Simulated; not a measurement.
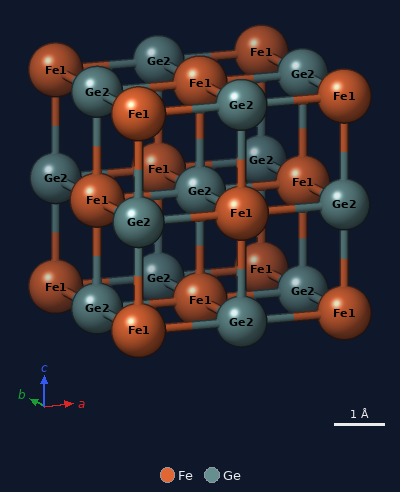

Figure 1. The input geometry (ball-and-stick view of the cell 4 times as large as that of the calculation, set on its symmetry axes, seen slightly off an axis; atoms are numbered from 1 in the order of the input). Near neighbours in the crystal (not all of them lie inside the picture): Fe has 6 Ge at 2.26 Å; Ge has 6 Fe at 2.26 Å.

Single-point calculation, with input and output: FeGe

System: FeGe (Fm-3m, 2 atoms in the cell).
Method: DFT, PBE, PAW with the program's default frozen-core files, scalar-relativistic, spin-polarised.

Its volume is 0.76 times that of the source entry. It belongs to a series of runs on one base structure; here: volume scaled by 0.76, PAW files. Figures and captions count atoms from 1; the log counts them from 0 in places.

The input:
```yaml
crystal:
  lattice:
    - [0.0, 2.2552721169, 2.2552721169]
    - [2.2552721169, 0.0, 2.2552721169]
    - [2.2552721169, 2.2552721169, 0.0]
  atoms:
    - { symbol: Fe, position: [0.0, 0.0, 0.0], spin: 2.5 }
    - { symbol: Ge, position: [0.5, 0.5, 0.5] }
magnetization:
  spin_polarized: true
kpoints:
  mp_grid: { grid: [14, 14, 14] }
scf:
  occupations: { method: fermi_dirac, width: 0.08 }
hamiltonian:
  xc: pbe
  pseudopotentials: { kind: paw }
output:
  forces: true
  stress: true
  eigenvalues: true
  populations: true
  write_density: true
  write_potential: true
  elf: true
  volumetric_format: npy
```

Machine: 1 thread of Arm Neoverse V1, 24 GiB of memory available, shared host.

Run as:
```bash
dft run input.yaml --threads 1 --pin off --max-ram 3072MiB --backend cpu --events-out ev --progress --plain --runs-dir out
```

Output:
```
Engine: dft, aarch64-unknown-linux-gnu
Pseudopotentials: kind: paw
Pseudopotential: Fe, paw, valence charge 16, recommended cutoff 420 eV (normal), Fe.paw
Pseudopotential: Ge, paw, valence charge 14, recommended cutoff 420 eV (normal), Ge.paw
Functional definition: PBE
  parameter kappa = 0.804
  parameter beta = 0.06672455060314922
  exchange = pbe_x(kappa = kappa, mu = beta*pi^2/3)
  correlation = pbe_c(beta = beta)
Crystal: 2 atoms, lattice volume = 22.942 Å³
Basis set: ecut = 420 eV, 459 PW (Γ), exchange–correlation on 48×48×48 points (8 copies of the dense FFT grid, shifted against one another)
Bands: 21, of which v1, the nominal top of the filled ones, is band 15 counted from 1 (14 counted from 0)
Symmetry: 48 space group operations
Space group: Fm-3m (ITA 225), of the structure as read, at distance tolerance 2.8e-5 Å
Magnetic group: BNS 225.116 (UNI 1618), of the structure as read, at distance tolerance 2.8e-5 Å
k-points: 104 of 2744
Non-local potential: Fe, projectors of the file, l = 0: 3, l = 1: 2, l = 2: 3, l = 3: 1
Non-local potential: Ge, projectors of the file, l = 0: 2, l = 1: 2, l = 2: 3, l = 3: 1
PAW form: soft (Blöchl's): semilocal exchange-correlation on the pseudo side does not see the compensation charge
PAW one-centre angular grid: Fe, 590 points (default); XC on 64 Gauss nodes
PAW one-centre angular grid: Ge, 590 points (default); XC on 64 Gauss nodes
Initial density: superposition of atomic densities (chi_scale 0.1, normalization cell)
Starting moments: Σ|m| = 2.5 μB on 1 of 2 sites
Initial wavefunctions: pseudopotential atomic-orbital guess
Functional: x = pbe(κ = 0.804, μ = 0.2195149727645171), c = pbe(β = 0.06672455060314922)
SCF iter   1: F=—  HF=-8772.524889 eV  |F-HF|=—  |Δ(HF+E_count)|=         —  Δρ=9.04e-2 (↑9.04e-2 ↓2.70e-2)  dr2=9.81e-1  dr2_m=5.66e-1  M=1.646 μB ∫|m|=1.814 μB  β_m=0.30  ethr=3.10e-3  ⟨swp⟩=4.3  Hψ=16842  notcnv=0
Mixer restart at iter 1: flushing history
preconditioner: auto → Kerker (q_TF=auto, 2.853 Å⁻¹)  [metal: Δε(μ)=0.005 eV  Ē_g=19.933 eV  σ=0.080 eV  W_gap=0.02  n_scr=14 (ndim 8)  ℏωp=36.4 eV  f_vac=0.000  D(μ)=2.27/eV (n_scr^D=26)]
spin=Collinear: Kerker preconditioning applied to the charge; magnetization (m = ρ↑ − ρ↓) channel mixes plain (no charge-response kernel on spin).
SCF iter   2: F=—  HF=-8772.265315 eV  |F-HF|=—  |Δ(HF+E_count)|=   2.60e-1  Δρ=4.89e-2 (↑4.89e-2 ↓4.64e-2)  dr2=6.62e-2  dr2_m=4.48e-1  M=1.497 μB ∫|m|=1.674 μB  β_m=0.47  ethr=3.10e-3  ⟨swp⟩=2.0  Hψ=7001  notcnv=1  defer=123
SCF iter   3: F=—  HF=-8773.093864 eV  |F-HF|=—  |Δ(HF+E_count)|=   8.29e-1  Δρ=5.63e-2 (↑3.34e-2 ↓5.63e-2)  dr2=2.25e-1  dr2_m=4.04e-1  M=1.255 μB ∫|m|=1.440 μB  β_m=0.47  ethr=2.21e-4  ⟨swp⟩=2.7  Hψ=7774  notcnv=0  defer=123
SCF iter   4: F=—  HF=-8773.892150 eV  |F-HF|=—  |Δ(HF+E_count)|=   7.98e-1  Δρ=4.41e-2 (↑2.53e-2 ↓4.41e-2)  dr2=1.87e-1  dr2_m=2.41e-1  M=0.953 μB ∫|m|=1.121 μB  β_m=0.25  ethr=2.21e-4  ⟨swp⟩=2.8  Hψ=9175  notcnv=0  defer=125
SCF iter   5: F=—  HF=-8773.881875 eV  |F-HF|=—  |Δ(HF+E_count)|=   1.03e-2  Δρ=2.60e-2 (↑2.60e-2 ↓2.01e-2)  dr2=1.67e-2  dr2_m=1.06e-1  M=0.877 μB ∫|m|=1.020 μB  β_m=0.51  ethr=2.21e-4  ⟨swp⟩=2.0  Hψ=7658  notcnv=0  defer=145
SCF iter   6: F=—  HF=-8774.057521 eV  |F-HF|=—  |Δ(HF+E_count)|=   1.76e-1  Δρ=4.11e-2 (↑4.11e-2 ↓1.83e-2)  dr2=9.22e-2  dr2_m=1.80e-1  M=0.188 μB ∫|m|=0.275 μB  β_m=0.86  ethr=5.56e-5  ⟨swp⟩=2.9  Hψ=9814  notcnv=0  defer=148
SCF iter   7: F=-8773.858172 eV  HF=-8773.997866 eV  |F-HF|=1.40e-1  |Δ(HF+E_count)|=   5.97e-2  Δρ=3.10e-2 (↑3.10e-2 ↓1.26e-2)  dr2=3.33e-1  dr2_m=2.29e-2  M=0.063 μB ∫|m|=0.112 μB  β_m=0.86  ethr=5.56e-5  ⟨swp⟩=2.4  Hψ=9928  notcnv=0  defer=156
SCF iter   8: F=-8774.040466 eV  HF=-8774.063653 eV  |F-HF|=2.32e-2  |Δ(HF+E_count)|=   6.58e-2  Δρ=3.35e-2 (↑3.35e-2 ↓2.82e-2)  dr2=4.47e-3  dr2_m=2.00e-1  M=0.232 μB ∫|m|=0.320 μB  β_m=0.93  ethr=5.56e-5  ⟨swp⟩=2.6  Hψ=9151  notcnv=0  defer=159
SCF iter   9: F=-8774.039578 eV  HF=-8774.063048 eV  |F-HF|=2.35e-2  |Δ(HF+E_count)|=   6.05e-4  Δρ=3.08e-2 (↑3.08e-2 ↓2.36e-2)  dr2=1.04e-2  dr2_m=1.55e-1  M=0.178 μB ∫|m|=0.252 μB  β_m=0.67  ethr=1.49e-5  ⟨swp⟩=1.9  Hψ=7132  notcnv=0  defer=158
SCF iter  10: F=-8773.966742 eV  HF=-8774.054971 eV  |F-HF|=8.82e-2  |Δ(HF+E_count)|=   8.08e-3  Δρ=1.47e-2 (↑1.47e-2 ↓1.10e-2)  dr2=1.51e-1  dr2_m=2.72e-3  M=0.024 μB ∫|m|=0.028 μB  β_m=0.84  ethr=1.49e-5  ⟨swp⟩=2.4  Hψ=8751  notcnv=0  defer=159  recentre
SCF iter  11: F=-8774.050457 eV  HF=-8774.051288 eV  |F-HF|=8.30e-4  |Δ(HF+E_count)|=   3.68e-3  Δρ=6.65e-3 (↑3.67e-3 ↓6.65e-3)  dr2=4.00e-3  dr2_m=3.93e-3  M=0.027 μB ∫|m|=0.031 μB  β_m=0.98  ethr=1.49e-5  ⟨swp⟩=2.4  Hψ=9598  notcnv=0  defer=160
SCF iter  12: F=-8774.052869 eV  HF=-8774.053423 eV  |F-HF|=5.54e-4  |Δ(HF+E_count)|=   2.14e-3  Δρ=2.43e-3 (↑2.43e-3 ↓1.97e-3)  dr2=1.45e-4  dr2_m=9.68e-4  M=-0.008 μB ∫|m|=0.012 μB  β_m=0.85  ethr=1.33e-5  ⟨swp⟩=2.0  Hψ=9065  notcnv=0  defer=159
SCF iter  13: F=-8774.053044 eV  HF=-8774.053171 eV  |F-HF|=1.27e-4  |Δ(HF+E_count)|=   2.52e-4  Δρ=5.60e-4 (↑4.14e-4 ↓5.60e-4)  dr2=1.73e-4  dr2_m=2.42e-6  M=0.000 μB ∫|m|=0.001 μB  β_m=0.84  ethr=4.85e-7  ⟨swp⟩=2.0  Hψ=7538  notcnv=0  defer=159
SCF iter  14: F=-8774.053156 eV  HF=-8774.053157 eV  |F-HF|=1.43e-6  |Δ(HF+E_count)|=   1.34e-5  Δρ=1.72e-4 (↑5.84e-5 ↓1.72e-4)  dr2=4.64e-6  dr2_m=2.05e-6  M=0.001 μB ∫|m|=0.001 μB  β_m=0.92  ethr=4.85e-7  ⟨swp⟩=2.0  Hψ=5368  notcnv=0  defer=159
SCF iter  15: F=-8774.053158 eV  HF=-8774.053158 eV  |F-HF|=3.46e-7  |Δ(HF+E_count)|=   1.03e-6  Δρ=3.38e-5 (↑1.85e-5 ↓3.38e-5)  dr2=5.51e-7  dr2_m=2.09e-8  M=-0.000 μB ∫|m|=0.000 μB  β_m=0.96  ethr=1.55e-8  ⟨swp⟩=2.1  Hψ=6324  notcnv=0  defer=159
SCF iter  16: F=-8774.053158 eV  HF=-8774.053158 eV  |F-HF|=2.78e-9  |Δ(HF+E_count)|=   2.87e-8  Δρ=5.08e-6 (↑4.28e-6 ↓5.08e-6)  dr2=1.38e-8  dr2_m=5.02e-10  M=-0.000 μB ∫|m|=0.000 μB  β_m=0.98  ethr=1.84e-9  ⟨swp⟩=2.0  Hψ=4922  notcnv=0  defer=159
SCF iter  17: F=-8774.053158 eV  HF=-8774.053158 eV  |F-HF|=5.97e-10  |Δ(HF+E_count)|=  9.91e-10  Δρ=1.22e-6 (↑1.17e-6 ↓1.22e-6)  dr2=1.06e-9  dr2_m=9.10e-12  M=0.000 μB ∫|m|=0.000 μB  β_m=0.91  ethr=4.61e-11  ⟨swp⟩=2.4  Hψ=5837  notcnv=0  defer=159
SCF iter  18: F=-8774.053158 eV  HF=-8774.053158 eV  |F-HF|=1.87e-9  |Δ(HF+E_count)|=  1.40e-10  Δρ=1.77e-6 (↑1.77e-6 ↓1.41e-6)  dr2=2.03e-9  dr2_m=8.29e-12  M=0.000 μB ∫|m|=0.000 μB  ethr=3.53e-12  ⟨swp⟩=6.9  Hψ=22841  notcnv=0
SCF 1 converged in 18 iterations: F = -8774.053158 eV  dr2 = 2.03e-9
  greatest PAW one-centre occupation: 1.002 electrons in one spin orbital (limit 2), on the Fe atom at site 0 (counted from 0), in its partial waves of l = 1
```

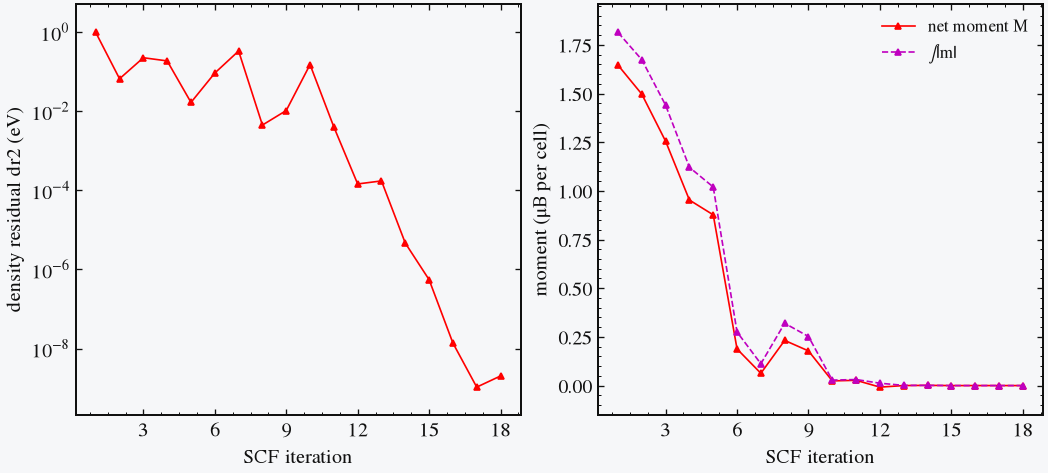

Figure 2. Convergence of the self-consistent field: density residual dr2 and magnetic moment against the SCF iteration. The residual falls unevenly and jumps up by a factor of two or more 5 times on the way down. The net moment goes from 1.6 to 0.0 μB per cell, and ∫|m| falls to zero.

```
at 2 of the mixer's solves, the last at iteration 9, it left a direction of its history that read negative out of its fit and stepped the other way along it
the search or the solves at the SCF's close seem to have found levels that the self-consistency loop had missed (the run counts 1). By its estimate they hold under 1e-12 electrons; where the run keeps them, the occupations were computed again with them
WARN: the starting moments were not kept: the SCF closed with an absolute magnetisation of 6.0e-6 μB, where they sum to 2.5 μB in size (1 site). That is at most 0.1 of that sum. Measured as dr2_m measures the in/out step, that magnetisation stands 4.5e-11 eV from none, at or under the dr2_threshold of 1.0e-7 eV: it is no larger than a step whose dr2_m would equal this threshold. The system may hold no moment; this SCF shows only that its start led to no more than that. To try another start: raise the starting moments (crystal.atoms[].spin, magnetization.per_species, magnetization.initial_magnetization, or on a non-collinear deck that types none of these the spinor_matrix: blocks that start its atoms; where the total moment is fixed, keep their sum and leave initial_magnetization as it is; typed ones take the place of any that the run laid by itself, positive ones on a crystal's lanthanoids without a Hubbard term where scf.initial_density.shell_occupations: [] is typed) or, if the notice of its spin-set hold's release reads "site moments contracting" or "site moments show no strong build", lengthen the hold (scf.mixing.spin_hold: { on: { confirm: 4 } }). Each may lead to a state that holds a moment. A second SCF, from the converged charge density, with the starting moments and any scf.initial_density.shell_occupations laid on it anew, would have followed, and was not run: the deck does not ask for one (magnetization.retry_lost_moments is false, the default). To let it run, set magnetization.retry_lost_moments: true and run the deck again, where that key's refused combinations let it; where memory then withholds it, that run's warning says so.
SCF converged after 18 iterations
Magnetization: 0.0000 μB (15.0000 up, 15.0000 down)
Absolute magnetization: 0.0000 μB (∫|ρ↑−ρ↓|, with the PAW one-centre terms)
Spin contamination: 0.0000 ħ² per cell (⟨S²⟩ above its minimum at these occupations)
Per-site moments (μB) at R_I (Å): [(4.921880387392838e-6, 0.93029974822125), (-3.4046111112068914e-7, 0.93029974822125)]
Free energy (F): -8774.053158 eV
Harris-Foulkes:  -8774.053158 eV  (|F-HF|=1.87e-9)
Internal energy: -8774.025912 eV  (E = F + TS)
E sigma→0 (E₀):  -8774.039535 eV
Entropy (-TS):   -0.027247 eV (-13.623 meV/atom)
Fermi energy:    19.150462 eV
--- Per-component energies (eV) ---
  E_band       = -206.273432
  E_kinetic    = 479.776074
  E_local      = -3951.057941  (includes V_loc(G=0)·N_el)
  E_nonlocal   = 638.576420
  E_hartree    = 1732.350508
  E_xc         = -198.402806
  E_vxc        = -223.123813  (∫ρ·V_xc dr)
  E_paw        = -3388.054403  (= ΣΔE_a)
  E_vpaw       = -615.148956  (= ΣTr[D̂ρ^β])
  E_aug_tail   = 0.001144  (compensation charges beyond the density's cutoff)
  E_ewald      = -4087.214909
  E_smearing   = -0.027247  (= −TS)
  E_closure    = 0.000000  (closes the sum)
  Σ components = -8774.053158   (vs F -8774.053158, Δ=0.00e0)
--- Forces (eV/Å), atoms counted from 1 ---
  atom   1  Fe    -0.00000000     0.00000000    -0.00000000
  atom   2  Ge     0.00000000    -0.00000000     0.00000000
  max |Σ_I F_I| component: 3.55e-29 eV/Å
--- Stress (GPa, compression-positive) ---
       43.159191      -0.000000      -0.000000
       -0.000000      43.159191      -0.000000
       -0.000000       0.000000      43.159191
  P = ⅓ Tr σ = 43.1592 GPa (431.592 kbar)
--- Band table (eV; the first three rows and the last of 208) ---
  k-point 0 ↑: bands = ["-67.3287", "-33.4800", "-33.4800", "-33.4800", "-5.5463", "-5.5463", "-5.4862", "-5.4862", "-5.4862", "5.2423", "17.4301", "17.4301", "17.4301", "17.8742", "17.8742", "24.3466", "24.3466", "24.3466", "30.4035", "32.8372", "32.8372"]
  k-point 1 ↑: bands = ["-67.3285", "-33.4822", "-33.4804", "-33.4804", "-5.5442", "-5.5442", "-5.4855", "-5.4838", "-5.4838", "5.3592", "17.3117", "17.4351", "17.4351", "17.7888", "17.7888", "23.8138", "24.4948", "24.4948", "30.0685", "32.8710", "32.8710"]
  k-point 2 ↑: bands = ["-67.3280", "-33.4884", "-33.4816", "-33.4816", "-5.5387", "-5.5387", "-5.4837", "-5.4768", "-5.4768", "5.7076", "16.9323", "17.2791", "17.2791", "17.7505", "17.7505", "22.6117", "24.8812", "24.8812", "29.5068", "32.7093", "32.7093"]
  k-point 103 ↓: bands = ["-67.3235", "-33.5105", "-33.5053", "-33.4987", "-5.5496", "-5.5007", "-5.4769", "-5.4493", "-5.4030", "10.5525", "14.1823", "14.6963", "15.7655", "18.9368", "19.2589", "19.3780", "19.8932", "20.7115", "30.9690", "31.0497", "33.1474"]
--- Löwdin populations: 2 sites ---
  site symbol       q [e]    m [muB]
     0     Fe     15.7933     0.0000
     1     Ge     14.0842    -0.0000
  spilling = 0.004082 (of n_electrons = 30.000000)
```

File populations.tsv:
```
# site	symbol	l	j	q_up	q_dn
# orbitals = lowdin
# n_electrons = 30.000000
# spilling = 0.004082
0	Fe	0_3S	-	0.977675	0.977675
0	Fe	0_4S	-	0.208727	0.208727
0	Fe	1_3P	-	2.989800	2.989800
0	Fe	2_3D	-	3.720455	3.720450
1	Ge	0_4S	-	0.693010	0.693011
1	Ge	1_4P	-	1.352460	1.352461
1	Ge	2_3D	-	4.996652	4.996652
```

File rho_z.tsv:
```
# z_ang	rho[e/angstrom^3]	rho_spin[e/angstrom^3]
# format = dft-planar-average/11
# lattice	0.000000000	2.255272117	2.255272117
# lattice	2.255272117	0.000000000	2.255272117
# lattice	2.255272117	2.255272117	0.000000000
# sites	2
# site	26	0.000000000	0.000000000	0.000000000
# site	32	2.255272117	2.255272117	2.255272117
0.000000	2.302411e0	1.147012e-6
0.132893	2.159462e0	1.024125e-6
0.265786	1.798097e0	7.465952e-7
0.398680	1.364814e0	4.783891e-7
0.531573	9.865856e-1	2.960641e-7
0.664466	7.244817e-1	1.801333e-7
0.797359	5.887367e-1	9.639463e-8
0.930252	5.780931e-1	3.463488e-8
1.063145	7.090200e-1	-6.006799e-9
1.196039	1.018112e0	-3.316236e-8
1.328932	1.502057e0	-5.363350e-8
1.461825	2.000989e0	-6.598448e-8
1.594718	2.220501e0	-6.956855e-8
1.727611	2.000989e0	-6.598448e-8
1.860505	1.502057e0	-5.363350e-8
1.993398	1.018112e0	-3.316236e-8
2.126291	7.090200e-1	-6.006799e-9
2.259184	5.780931e-1	3.463488e-8
2.392077	5.887367e-1	9.639463e-8
2.524970	7.244817e-1	1.801333e-7
2.657864	9.865856e-1	2.960641e-7
2.790757	1.364814e0	4.783891e-7
2.923650	1.798097e0	7.465952e-7
3.056543	2.159462e0	1.024125e-6
```

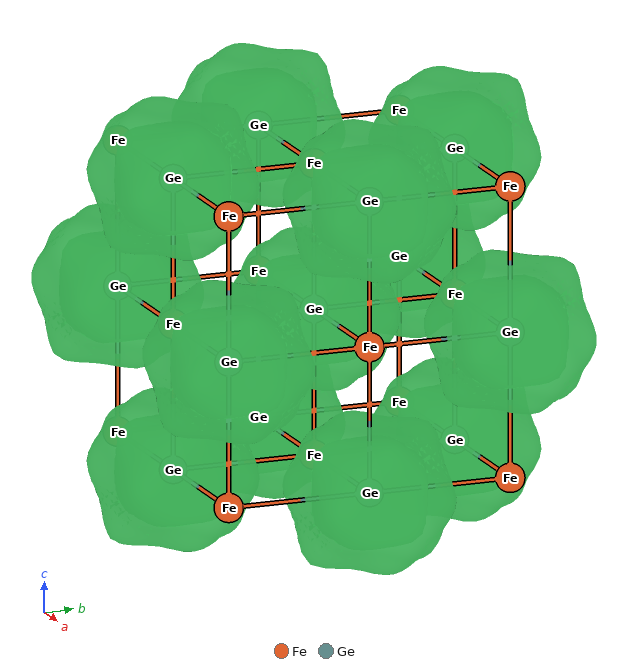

Figure 3. Isosurface of the ELF at 0.4 (green), seen slightly off an axis. Core shells and regions of very low density are left out. Sticks mark near contacts. The outline is the cell set on symmetry axes. Along the contacts the grid gives the following. Fe–Ge (2.26 Å): the ELF is about 0.35 at the midpoint, which marks metallic bonding. The plotted fields are those of the smooth pseudo-waves, so they aren't physical inside the PAW spheres.

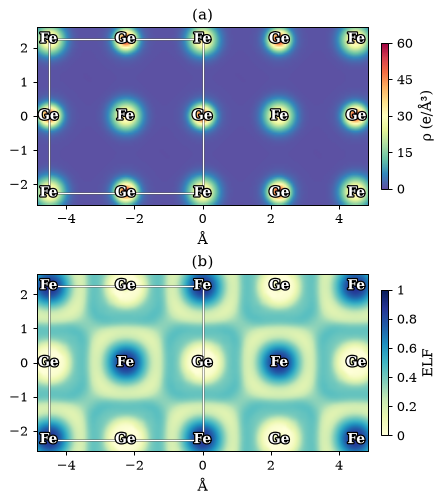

Figure 4. (a) valence charge density (pseudo); (b) electron localisation function on the (001) plane of the conventional cell. Atoms in the plane: Fe and Ge. Fe–Ge (2.26 Å): the density is about 0.53 e/Å³ at the midpoint; the ELF is about 0.35 at the midpoint, which marks metallic bonding. Away from the nuclei the density in this plane falls to 0.22 e/Å³ at its lowest. The strong features right at Fe lie inside the PAW spheres (semicore, d or f shells) and say nothing about bonding.

Summary:

- outcome: converged
- space group (tolerance 0.01 Å): Fm-3m (225)
- electrons treated: 30
- free energy: −8774.0532 eV
- Fermi energy: 19.150 eV
- net moment of the cell: 0.00 μB
- integrated absolute moment: 0.00 μB
- pressure: 43.16 GPa
- largest force (length of the vector): under 0.001 eV/Å
- wall time: 15 s
- peak memory: 0.38 GiB

Notes:

The program warns: starting moments were lost or changed. The cell is under a pressure of 43 GPa at this level, so it is not at its volume of zero pressure.
